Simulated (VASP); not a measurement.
Geometry relaxation of Ti$_{2}$Si (part 1 of 7)

- system: Ti$_{2}$Si (3 atoms in the cell)
- method: Kohn-Sham DFT of a periodic cell, PBE, VASP PAW PBE potentials, recommended, no spin polarisation (VASP 6.6.1)

The structure was made by a generator; it need not be a known phase. The run did not end well.

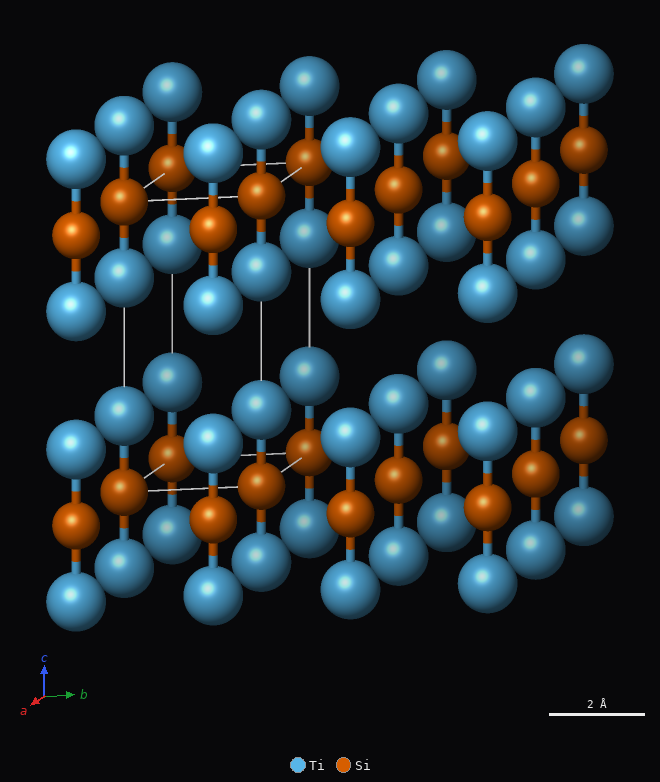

Figure 1. The starting structure (ball-and-stick view of the cell of the calculation, repeated 2 × 3 × 1, seen slightly off an axis).

INCAR
```
  PREC = Normal
  ENCUT = 520
  EDIFF = 1E-4
  ISMEAR = 0
  SIGMA = 0.15
  LREAL = False
  LASPH = True
  NELM = 60
  ALGO = Fast
  ISIF = 3
  LWAVE = False
  LCHARG = False
  GGA = PE
  IBRION = 2
  NSW = 24
  EDIFFG = -0.08
```

KPOINTS
```
regular mesh
0
Gamma
  8 8 3
```

POSCAR
```
Ti2Si
1.0
    2.9597318900      0.0000000000      0.0000000000
   -1.4798659500      2.5632030100      0.0000000000
    0.0000000000      0.0000000000      6.3868373800
Ti Si
2 1
Direct
    0.0000000000      0.0000000000      0.7379852800
    0.0000000000      0.0000000000      0.2620147200
    0.0000000000      0.0000000000      0.0000000000
```

Hardware: 1 thread of Intel Xeon (Granite Rapids), 64 GiB of memory available, shared host.

Launch command:
```bash
cat potpaw_PBE.64/Ti_sv/POTCAR potpaw_PBE.64/Si/POTCAR > POTCAR
mpirun -np 1 vasp_std > vasp.out
```

OSZICAR
```
N       E                     dE             d eps       ncg     rms          rms(c)
DAV:   1     0.324327444416E+03    0.32433E+03   -0.14907E+04   720   0.180E+03
DAV:   2     0.293927198876E+02   -0.29493E+03   -0.29164E+03   730   0.513E+02
DAV:   3    -0.553235582172E+01   -0.34925E+02   -0.33979E+02  1352   0.142E+02
DAV:   4    -0.802052856632E+01   -0.24882E+01   -0.24327E+01   964   0.386E+01
DAV:   5    -0.816961422186E+01   -0.14909E+00   -0.14800E+00  1154   0.740E+00    0.188E+01
RMM:   6    -0.550795597186E+01    0.26617E+01   -0.19736E+01   887   0.286E+01    0.581E+00
RMM:   7    -0.549452248417E+01    0.13433E-01   -0.18557E+00   888   0.119E+01    0.477E+00
RMM:   8    -0.557451493478E+01   -0.79992E-01   -0.73970E-01   929   0.626E+00    0.924E-01
RMM:   9    -0.559840481097E+01   -0.23890E-01   -0.31926E-01  1059   0.354E+00    0.597E-01
RMM:  10    -0.561248054374E+01   -0.14076E-01   -0.13566E-01  1086   0.213E+00    0.308E-01
RMM:  11    -0.561664336533E+01   -0.41628E-02   -0.46735E-02  1075   0.132E+00    0.134E-01
RMM:  12    -0.561904077178E+01   -0.23974E-02   -0.26262E-02  1058   0.877E-01    0.539E-02
RMM:  13    -0.562035523412E+01   -0.13145E-02   -0.14276E-02   878   0.550E-01    0.547E-02
RMM:  14    -0.562126136598E+01   -0.90613E-03   -0.99225E-03   872   0.454E-01    0.210E-02
RMM:  15    -0.562185316370E+01   -0.59180E-03   -0.64858E-03   796   0.315E-01    0.327E-02
RMM:  16    -0.562229955242E+01   -0.44639E-03   -0.48204E-03   718   0.253E-01    0.280E-02
RMM:  17    -0.562259955124E+01   -0.30000E-03   -0.33239E-03   641   0.202E-01    0.508E-02
RMM:  18    -0.562285135793E+01   -0.25181E-03   -0.27170E-03   593   0.171E-01    0.633E-02
RMM:  19    -0.562301972470E+01   -0.16837E-03   -0.18796E-03   546   0.148E-01    0.716E-02
RMM:  20    -0.562316565178E+01   -0.14593E-03   -0.16154E-03   499   0.129E-01    0.776E-02
RMM:  21    -0.562327090115E+01   -0.10525E-03   -0.11890E-03   566   0.122E-01    0.763E-02
RMM:  22    -0.562336259820E+01   -0.91697E-04   -0.10219E-03   523   0.110E-01    0.788E-02
RMM:  23    -0.562343284414E+01   -0.70246E-04   -0.80105E-04   501   0.101E-01
   1 F= -.56234328E+01 E0= -.55868466E+01  d E =-.562343E+01
       N       E                     dE             d eps       ncg     rms          rms(c)
DAV:   1    -0.459031898921E+03   -0.45341E+03   -0.55162E+03  1082   0.462E+02    0.820E+01
RMM:   2     0.129367550779E+03    0.58840E+03   -0.80211E+02   989   0.258E+02    0.424E+01
RMM:   3     0.590881693634E+03    0.46151E+03    0.16389E+02  1103   0.227E+02    0.188E+01
RMM:   4     0.870417031160E+03    0.27954E+03    0.36348E+02  1188   0.171E+02    0.155E+01
RMM:   5     0.108172841141E+04    0.21131E+03    0.50293E+02  1219   0.158E+02    0.966E+00
RMM:   6     0.121965376836E+04    0.13793E+03    0.61209E+02  1214   0.167E+02    0.767E+00
RMM:   7     0.127437387541E+04    0.54720E+02    0.45738E+02  1182   0.166E+02    0.426E+00
RMM:   8     0.132432236405E+04    0.49948E+02    0.51051E+02  1252   0.177E+02    0.295E+00
RMM:   9     0.134616205885E+04    0.21840E+02    0.25675E+02  1176   0.149E+02    0.544E+00
RMM:  10     0.135924301211E+04    0.13081E+02    0.16400E+02  1222   0.135E+02    0.854E+00
RMM:  11     0.136589670643E+04    0.66537E+01    0.71547E+01  1220   0.126E+02    0.987E+00
RMM:  12     0.137040776103E+04    0.45111E+01    0.41984E+01  1239   0.124E+02    0.102E+01
RMM:  13     0.137273202933E+04    0.23243E+01    0.16726E+01  1216   0.124E+02    0.103E+01
RMM:  14     0.137637443231E+04    0.36424E+01    0.34005E+01  1163   0.125E+02    0.107E+01
RMM:  15     0.138339201285E+04    0.70176E+01    0.59502E+01  1180   0.126E+02    0.109E+01
RMM:  16     0.138915548417E+04    0.57635E+01    0.43715E+01  1200   0.127E+02    0.122E+01
RMM:  17     0.139240438163E+04    0.32489E+01    0.21744E+01  1163   0.124E+02    0.137E+01
RMM:  18     0.140818024097E+04    0.15776E+02    0.14380E+02  1083   0.123E+02    0.182E+01
RMM:  19     0.141001405054E+04    0.18338E+01   -0.17176E+01  1122   0.129E+02    0.266E+01
RMM:  20     0.141443144422E+04    0.44174E+01    0.91327E+00  1082   0.115E+02    0.280E+01
RMM:  21     0.141942121586E+04    0.49898E+01    0.91752E+00  1146   0.116E+02    0.283E+01
RMM:  22     0.142018018854E+04    0.75897E+00   -0.90384E+00  1159   0.113E+02    0.286E+01
RMM:  23     0.141762935000E+04   -0.25508E+01   -0.24844E+01  1122   0.109E+02    0.290E+01
RMM:  24     0.141553726956E+04   -0.20921E+01   -0.19758E+01  1154   0.107E+02    0.293E+01
RMM:  25     0.141155012231E+04   -0.39871E+01   -0.21224E+01  1074   0.107E+02    0.302E+01
RMM:  26     0.141022479787E+04   -0.13253E+01   -0.11576E+01  1172   0.107E+02    0.310E+01
RMM:  27     0.141036946564E+04    0.14467E+00   -0.71588E+00  1238   0.108E+02    0.325E+01
RMM:  28     0.141563888027E+04    0.52694E+01    0.17955E+01  1167   0.107E+02    0.327E+01
RMM:  29     0.142009188272E+04    0.44530E+01   -0.61756E+00  1159   0.109E+02    0.324E+01
RMM:  30     0.142053401988E+04    0.44214E+00   -0.14804E+00  1166   0.109E+02    0.328E+01
RMM:  31     0.141920769206E+04   -0.13263E+01   -0.16387E+01  1171   0.108E+02    0.341E+01
RMM:  32     0.141771064584E+04   -0.14970E+01   -0.17028E+01  1121   0.106E+02    0.349E+01
RMM:  33     0.141634647280E+04   -0.13642E+01   -0.13762E+01  1110   0.104E+02    0.349E+01
RMM:  34     0.141555390082E+04   -0.79257E+00   -0.88122E+00  1063   0.103E+02    0.349E+01
RMM:  35     0.141433334627E+04   -0.12206E+01   -0.13381E+01  1039   0.102E+02    0.349E+01
RMM:  36     0.141320289778E+04   -0.11304E+01   -0.10903E+01  1069   0.102E+02    0.350E+01
RMM:  37     0.141164897091E+04   -0.15539E+01   -0.14614E+01  1037   0.101E+02    0.350E+01
RMM:  38     0.141037989309E+04   -0.12691E+01   -0.10166E+01  1106   0.101E+02    0.351E+01
RMM:  39     0.140901733697E+04   -0.13626E+01   -0.10377E+01  1165   0.100E+02    0.352E+01
RMM:  40     0.140788305688E+04   -0.11343E+01   -0.83931E+00  1150   0.997E+01    0.353E+01
RMM:  41     0.140702776431E+04   -0.85529E+00   -0.81021E+00  1256   0.998E+01    0.353E+01
RMM:  42     0.140634828838E+04   -0.67948E+00   -0.67669E+00  1203   0.994E+01    0.354E+01
RMM:  43     0.140715475448E+04    0.80647E+00   -0.63427E+00  1185   0.993E+01    0.352E+01
RMM:  44     0.141542844002E+04    0.82737E+01    0.96858E-01  1215   0.105E+02    0.350E+01
RMM:  45     0.141640011565E+04    0.97168E+00   -0.12816E+01  1280   0.105E+02    0.345E+01
RMM:  46     0.141439086133E+04   -0.20093E+01   -0.20911E+01  1193   0.107E+02    0.346E+01
RMM:  47     0.141280220328E+04   -0.15887E+01   -0.13455E+01  1189   0.106E+02    0.348E+01
RMM:  48     0.141233666143E+04   -0.46554E+00   -0.75010E+00  1194   0.106E+02    0.347E+01
RMM:  49     0.141198420923E+04   -0.35245E+00   -0.60702E+00  1099   0.106E+02    0.347E+01
RMM:  50     0.141111176324E+04   -0.87245E+00   -0.13327E+01  1277   0.107E+02    0.346E+01
RMM:  51     0.141013782953E+04   -0.97393E+00   -0.90658E+00  1277   0.106E+02    0.353E+01
RMM:  52     0.141203186090E+04    0.18940E+01   -0.37673E+01  1284   0.129E+02    0.402E+01
RMM:  53     0.141128785609E+04   -0.74400E+00    0.19634E+00  1288   0.124E+02    0.389E+01
RMM:  54     0.141027954654E+04   -0.10083E+01   -0.52853E+00  1212   0.120E+02    0.390E+01
RMM:  55     0.140975553926E+04   -0.52401E+00   -0.58592E+00  1281   0.123E+02    0.382E+01
RMM:  56     0.140797316462E+04   -0.17824E+01   -0.14886E+01  1284   0.121E+02    0.385E+01
RMM:  57     0.140733833297E+04   -0.63483E+00    0.87082E+00  1292   0.123E+02    0.392E+01
RMM:  58     0.140740405397E+04    0.65721E-01   -0.69284E-01  1292   0.118E+02    0.392E+01
RMM:  59     0.140794641156E+04    0.54236E+00    0.34141E+00  1212   0.117E+02    0.392E+01
RMM:  60     0.140810659186E+04    0.16018E+00    0.14577E+00  1221   0.117E+02
   2 F= 0.14081066E+04 E0= 0.14081118E+04  d E =0.141373E+04
       N       E                     dE             d eps       ncg     rms          rms(c)
DAV:   1    -0.572453151512E+03   -0.19804E+04   -0.20907E+04  1180   0.140E+03    0.180E+02
RMM:   2    -0.205622357774E+03    0.36683E+03   -0.15315E+03  1251   0.436E+02    0.490E+01
RMM:   3    -0.130400315820E+02    0.19258E+03   -0.47558E+02  1041   0.259E+02    0.500E+01
RMM:   4     0.152498295134E+03    0.16554E+03   -0.18120E+02  1069   0.160E+02    0.201E+01
RMM:   5     0.206524165623E+03    0.54026E+02   -0.66124E+01  1269   0.136E+02    0.106E+01
RMM:   6     0.212575618093E+03    0.60515E+01    0.11963E+01  1278   0.105E+02    0.115E+01
RMM:   7     0.210319758822E+03   -0.22559E+01   -0.35432E+01  1278   0.873E+01    0.503E+00
RMM:   8     0.208925604707E+03   -0.13942E+01   -0.19418E+01  1278   0.685E+01    0.494E+00
RMM:   9     0.205946918507E+03   -0.29787E+01   -0.16990E+01  1280   0.705E+01    0.941E+00
RMM:  10     0.206460248169E+03    0.51333E+00   -0.25002E+01  1268   0.646E+01    0.755E+00
RMM:  11     0.206583189165E+03    0.12294E+00   -0.18820E+01  1277   0.549E+01    0.709E+00
RMM:  12     0.204775848215E+03   -0.18073E+01   -0.12907E+01  1278   0.503E+01    0.977E+00
RMM:  13     0.204544345322E+03   -0.23150E+00   -0.14393E+01  1275   0.486E+01    0.115E+01
RMM:  14     0.203969259601E+03   -0.57509E+00   -0.84187E+00  1276   0.448E+01    0.124E+01
RMM:  15     0.203326765006E+03   -0.64249E+00   -0.91799E+00  1276   0.440E+01    0.135E+01
RMM:  16     0.202782073177E+03   -0.54469E+00   -0.72706E+00  1276   0.424E+01    0.155E+01
RMM:  17     0.202473850013E+03   -0.30822E+00   -0.71642E+00  1276   0.419E+01    0.154E+01
RMM:  18     0.202772093776E+03    0.29824E+00   -0.45356E+00  1276   0.408E+01    0.159E+01
RMM:  19     0.202522234097E+03   -0.24986E+00   -0.43612E+00  1278   0.402E+01    0.177E+01
RMM:  20     0.202280283964E+03   -0.24195E+00   -0.66581E+00  1276   0.397E+01    0.186E+01
RMM:  21     0.202050368196E+03   -0.22992E+00   -0.40750E+00  1276   0.391E+01    0.204E+01
RMM:  22     0.201520735872E+03   -0.52963E+00   -0.74952E+00  1276   0.388E+01    0.217E+01
RMM:  23     0.201147985915E+03   -0.37275E+00   -0.58972E+00  1274   0.385E+01    0.229E+01
RMM:  24     0.200357648265E+03   -0.79034E+00   -0.67430E+00  1280   0.385E+01    0.238E+01
RMM:  25     0.199811355283E+03   -0.54629E+00   -0.79377E+00  1274   0.392E+01    0.249E+01
RMM:  26     0.199249232154E+03   -0.56212E+00   -0.73051E+00  1272   0.380E+01    0.261E+01
RMM:  27     0.199130679943E+03   -0.11855E+00   -0.53628E+00  1273   0.374E+01    0.270E+01
RMM:  28     0.198943516229E+03   -0.18716E+00   -0.48556E+00  1274   0.368E+01    0.280E+01
RMM:  29     0.198914948445E+03   -0.28568E-01   -0.40570E+00  1273   0.364E+01    0.289E+01
RMM:  30     0.198901371786E+03   -0.13577E-01   -0.39092E+00  1274   0.360E+01    0.299E+01
RMM:  31     0.198954404890E+03    0.53033E-01   -0.31460E+00  1274   0.357E+01    0.307E+01
RMM:  32     0.199090048340E+03    0.13564E+00   -0.30849E+00  1274   0.355E+01    0.316E+01
RMM:  33     0.199318890457E+03    0.22884E+00   -0.19998E+00  1274   0.352E+01    0.323E+01
RMM:  34     0.199387713273E+03    0.68823E-01   -0.25007E+00  1270   0.352E+01    0.332E+01
RMM:  35     0.199528431840E+03    0.14072E+00   -0.22079E+00  1273   0.351E+01    0.340E+01
RMM:  36     0.199668528015E+03    0.14010E+00   -0.23907E+00  1273   0.351E+01    0.348E+01
RMM:  37     0.200030584717E+03    0.36206E+00   -0.19019E+00  1274   0.350E+01    0.353E+01
RMM:  38     0.200408059257E+03    0.37747E+00   -0.17603E+00  1273   0.351E+01    0.361E+01
RMM:  39     0.200628923383E+03    0.22086E+00   -0.18299E+00  1270   0.351E+01    0.369E+01
RMM:  40     0.200834210471E+03    0.20529E+00   -0.21639E+00  1273   0.352E+01    0.379E+01
RMM:  41     0.201191640208E+03    0.35743E+00   -0.13061E+00  1273   0.353E+01    0.388E+01
RMM:  42     0.201498733712E+03    0.30709E+00   -0.10993E+00  1270   0.355E+01    0.398E+01
RMM:  43     0.201921253159E+03    0.42252E+00   -0.34261E-01  1271   0.357E+01    0.405E+01
RMM:  44     0.202610367677E+03    0.68911E+00    0.34434E+00  1273   0.362E+01    0.412E+01
RMM:  45     0.203394429205E+03    0.78406E+00    0.25505E+00  1271   0.381E+01    0.417E+01
RMM:  46     0.203311995351E+03   -0.82434E-01   -0.31476E+00  1269   0.344E+01    0.427E+01
RMM:  47     0.203218546813E+03   -0.93449E-01   -0.28879E+00  1271   0.345E+01    0.434E+01
RMM:  48     0.203063610917E+03   -0.15494E+00   -0.33994E+00  1272   0.342E+01    0.444E+01
RMM:  49     0.203130008338E+03    0.66397E-01   -0.33187E+00  1270   0.342E+01    0.451E+01
RMM:  50     0.203186357156E+03    0.56349E-01   -0.29394E+00  1270   0.343E+01    0.460E+01
RMM:  51     0.203350020027E+03    0.16366E+00   -0.24175E+00  1264   0.345E+01    0.467E+01
RMM:  52     0.203389807245E+03    0.39787E-01    0.35288E+00  1259   0.360E+01    0.488E+01
RMM:  53     0.203451061630E+03    0.61254E-01    0.74964E-02  1270   0.376E+01    0.502E+01
RMM:  54     0.203373562778E+03   -0.77499E-01   -0.37509E+00  1269   0.343E+01    0.512E+01
RMM:  55     0.203662494812E+03    0.28893E+00   -0.20000E+00  1272   0.340E+01    0.517E+01
RMM:  56     0.203928392131E+03    0.26590E+00   -0.16919E+00  1270   0.339E+01    0.527E+01
RMM:  57     0.210327932486E+03    0.63995E+01   -0.10788E+01  1274   0.401E+01    0.467E+01
RMM:  58     0.209872351098E+03   -0.45558E+00    0.97785E+00  1273   0.348E+01    0.503E+01
RMM:  59     0.208860351117E+03   -0.10120E+01   -0.37729E+00  1270   0.341E+01    0.512E+01
RMM:  60     0.207919757142E+03   -0.94059E+00   -0.15258E+00  1269   0.334E+01
   3 F= 0.20791976E+03 E0= 0.20792059E+03  d E =0.213543E+03
       N       E                     dE             d eps       ncg     rms          rms(c)
DAV:   1    -0.338504884214E+03   -0.54737E+03   -0.53399E+03  1098   0.173E+02    0.624E+01
RMM:   2     0.884335491802E+01    0.34735E+03   -0.63202E+02  1025   0.262E+02    0.300E+01
RMM:   3     0.159881636012E+03    0.15104E+03   -0.39756E+02  1035   0.272E+02    0.138E+02
RMM:   4     0.146849782699E+03   -0.13032E+02   -0.18107E+02  1109   0.160E+02    0.828E+01
RMM:   5     0.142586344440E+03   -0.42634E+01   -0.11410E+02  1058   0.124E+02    0.318E+01
RMM:   6     0.139922441386E+03   -0.26639E+01   -0.51204E+01  1122   0.953E+01    0.895E+00
RMM:   7     0.139856900229E+03   -0.65541E-01   -0.17906E+01  1076   0.830E+01    0.633E+00
RMM:   8     0.137253762146E+03   -0.26031E+01   -0.30387E+01  1187   0.725E+01    0.398E+00
RMM:   9     0.134813177321E+03   -0.24406E+01   -0.28732E+01  1210   0.659E+01    0.233E+00
RMM:  10     0.132795511370E+03   -0.20177E+01   -0.23810E+01  1209   0.616E+01    0.218E+00
RMM:  11     0.130915887784E+03   -0.18796E+01   -0.20213E+01  1170   0.595E+01    0.214E+00
RMM:  12     0.128001609358E+03   -0.29143E+01   -0.21705E+01  1133   0.602E+01    0.336E+00
RMM:  13     0.128107406714E+03    0.10580E+00   -0.13834E+01  1130   0.563E+01    0.369E+00
RMM:  14     0.125723211903E+03   -0.23842E+01   -0.15469E+01  1136   0.564E+01    0.474E+00
RMM:  15     0.126031133072E+03    0.30792E+00   -0.83957E+00  1162   0.540E+01    0.546E+00
RMM:  16     0.126365733253E+03    0.33460E+00   -0.66488E+00  1155   0.525E+01    0.616E+00
RMM:  17     0.125925718473E+03   -0.44001E+00   -0.65665E+00  1175   0.516E+01    0.666E+00
RMM:  18     0.126386055189E+03    0.46034E+00   -0.44396E+00  1154   0.506E+01    0.738E+00
RMM:  19     0.126758196280E+03    0.37214E+00   -0.38042E+00  1164   0.497E+01    0.826E+00
RMM:  20     0.127767388844E+03    0.10092E+01   -0.34862E+00  1140   0.489E+01    0.869E+00
RMM:  21     0.128338051804E+03    0.57066E+00   -0.31813E+00  1156   0.479E+01    0.900E+00
RMM:  22     0.128382562177E+03    0.44510E-01   -0.19351E+00  1182   0.473E+01    0.926E+00
RMM:  23     0.128754988353E+03    0.37243E+00   -0.30804E+00  1154   0.470E+01    0.101E+01
RMM:  24     0.128758615857E+03    0.36275E-02   -0.25005E+00  1144   0.467E+01    0.108E+01
RMM:  25     0.129047476158E+03    0.28886E+00   -0.25514E+00  1136   0.463E+01    0.114E+01
RMM:  26     0.129408241023E+03    0.36076E+00   -0.25395E+00  1140   0.460E+01    0.117E+01
RMM:  27     0.130528095270E+03    0.11199E+01   -0.42128E+00  1114   0.459E+01    0.113E+01
RMM:  28     0.130643934016E+03    0.11584E+00    0.65035E-03  1153   0.449E+01    0.117E+01
RMM:  29     0.130754083315E+03    0.11015E+00   -0.26982E+00  1117   0.446E+01    0.120E+01
RMM:  30     0.130805921865E+03    0.51839E-01   -0.16786E+00  1100   0.443E+01    0.123E+01
RMM:  31     0.131395984560E+03    0.59006E+00   -0.47179E+00  1107   0.443E+01    0.121E+01
RMM:  32     0.131928013128E+03    0.53203E+00   -0.76533E+00  1143   0.440E+01    0.110E+01
RMM:  33     0.132178473504E+03    0.25046E+00   -0.83568E-01  1158   0.426E+01    0.109E+01
RMM:  34     0.132404626475E+03    0.22615E+00   -0.26763E+00  1122   0.422E+01    0.112E+01
RMM:  35     0.132602722135E+03    0.19810E+00   -0.45346E-01  1078   0.418E+01    0.114E+01
RMM:  36     0.132931944129E+03    0.32922E+00   -0.45023E+00  1123   0.418E+01    0.107E+01
RMM:  37     0.133271805458E+03    0.33986E+00   -0.40029E+00  1139   0.414E+01    0.100E+01
RMM:  38     0.133462240981E+03    0.19044E+00   -0.10838E+00  1132   0.405E+01    0.100E+01
RMM:  39     0.133672483132E+03    0.21024E+00   -0.11393E+00  1054   0.401E+01    0.995E+00
RMM:  40     0.133909187496E+03    0.23670E+00   -0.87490E-01  1047   0.397E+01    0.102E+01
RMM:  41     0.134143916152E+03    0.23473E+00   -0.90614E-01  1038   0.394E+01    0.102E+01
RMM:  42     0.134362855301E+03    0.21894E+00   -0.13798E+00  1023   0.391E+01    0.104E+01
RMM:  43     0.134480911319E+03    0.11806E+00   -0.16436E+00  1015   0.388E+01    0.105E+01
RMM:  44     0.134503271827E+03    0.22361E-01   -0.35904E+00  1018   0.382E+01    0.106E+01
RMM:  45     0.134446260971E+03   -0.57011E-01   -0.25246E+00  1010   0.377E+01    0.108E+01
RMM:  46     0.134397067194E+03   -0.49194E-01   -0.32077E+00   980   0.372E+01    0.110E+01
RMM:  47     0.134457591991E+03    0.60525E-01   -0.12492E+01  1267   0.380E+01    0.971E+00
RMM:  48     0.134652326196E+03    0.19473E+00    0.19338E+00  1113   0.359E+01    0.995E+00
RMM:  49     0.134441589003E+03   -0.21074E+00   -0.37063E+00  1047   0.357E+01    0.982E+00
RMM:  50     0.134422706518E+03   -0.18882E-01   -0.24603E+00  1000   0.351E+01    0.985E+00
RMM:  51     0.134276113582E+03   -0.14659E+00   -0.34358E+00   998   0.348E+01    0.981E+00
RMM:  52     0.134220129083E+03   -0.55984E-01   -0.43342E+00  1059   0.345E+01    0.965E+00
RMM:  53     0.134122363501E+03   -0.97766E-01   -0.37402E+00  1021   0.340E+01    0.956E+00
RMM:  54     0.133948733135E+03   -0.17363E+00   -0.34450E+00  1004   0.337E+01    0.964E+00
RMM:  55     0.133825736698E+03   -0.12300E+00   -0.31653E+00   992   0.333E+01    0.970E+00
RMM:  56     0.133723273959E+03   -0.10246E+00   -0.25045E+00   982   0.331E+01    0.985E+00
```

Time and hardware: the PBE cell relaxation behind this (3 atoms in its input) lasted 11 min of wall time on one MPI rank of Intel Xeon 6975P-C (Granite Rapids). The machine was shared with other jobs.
